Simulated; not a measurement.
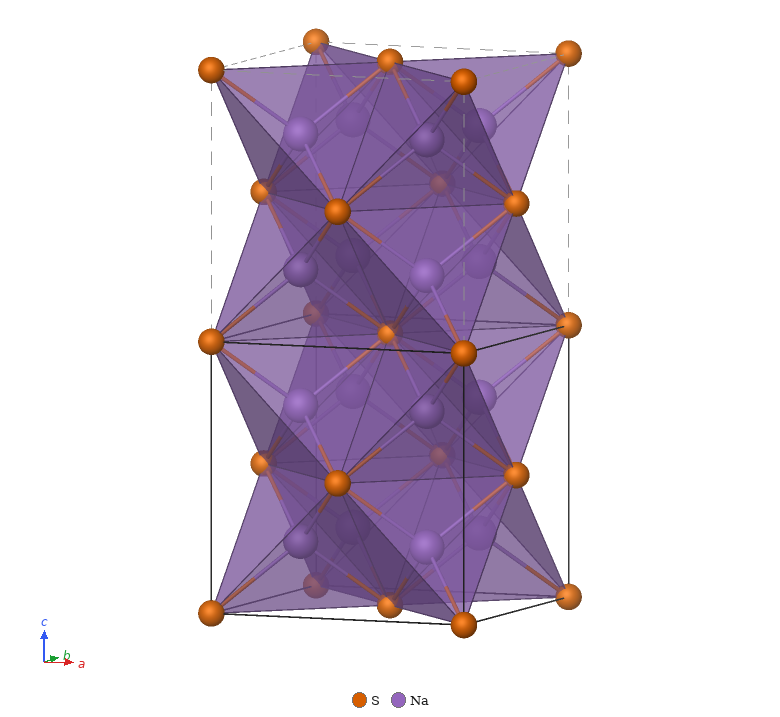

Polyhedra are drawn about Na (bonds: Na–S below 3.2 Å); other atoms are plain spheres.

Na2S (space group Fm-3m, No. 225): coordinates from a relaxation with the program, DFT, PBE, plane waves, PAW; the starting structure was generated, so it need not be a known form of this composition.

Question: What figure surrounds each Na atom, and what does it share with the other drawn polyhedra?

Answer: Na: NaS4 tetrahedron, sharing edges with six neighbours and corners with 16 neighbours.

Question: How do these polyhedra hang together as a whole?

Answer: They form a three-dimensional framework of corner- and edge-sharing tetrahedra.

Time and hardware: the PBE relaxation behind this (3 atoms in its input) took 2.7 s (wall time) on 2 threads (processor not recorded). The program was a development build.
